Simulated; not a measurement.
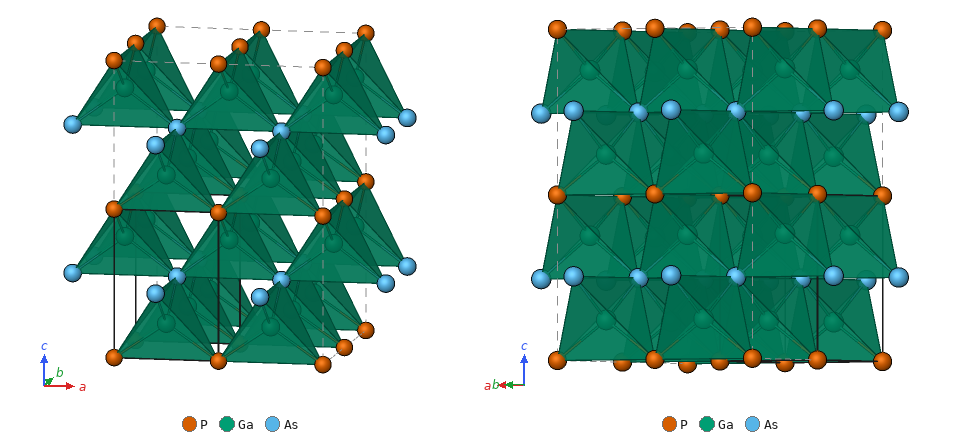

Polyhedra are drawn about Ga (bonds: As–Ga below 2.7 Å and Ga–P below 2.7 Å); other atoms are plain spheres. Two views of the same piece.

Ga₂AsP (space group P-4m2, No. 115): the input geometry of an electronic-structure calculation (not necessarily at equilibrium); the starting structure was generated, so it need not be a known form of this composition.

Sharing among the drawn polyhedra:

| site | polyhedron | corner-sharing neighbours | edge-sharing | face-sharing | bond (Å) |
| --- | --- | --- | --- | --- | --- |
| Ga | GaP2As2 tetrahedron | 12 | 0 | 0 | 2.38–2.43 |

They form a three-dimensional framework of corner-sharing tetrahedra.

The calculation behind this (4 atoms in its input) needed 19 s of wall time on one NVIDIA H100 GPU, with 2 threads of AMD EPYC 7R13 (Zen 3). The host was shared with other jobs. The program was a development build.
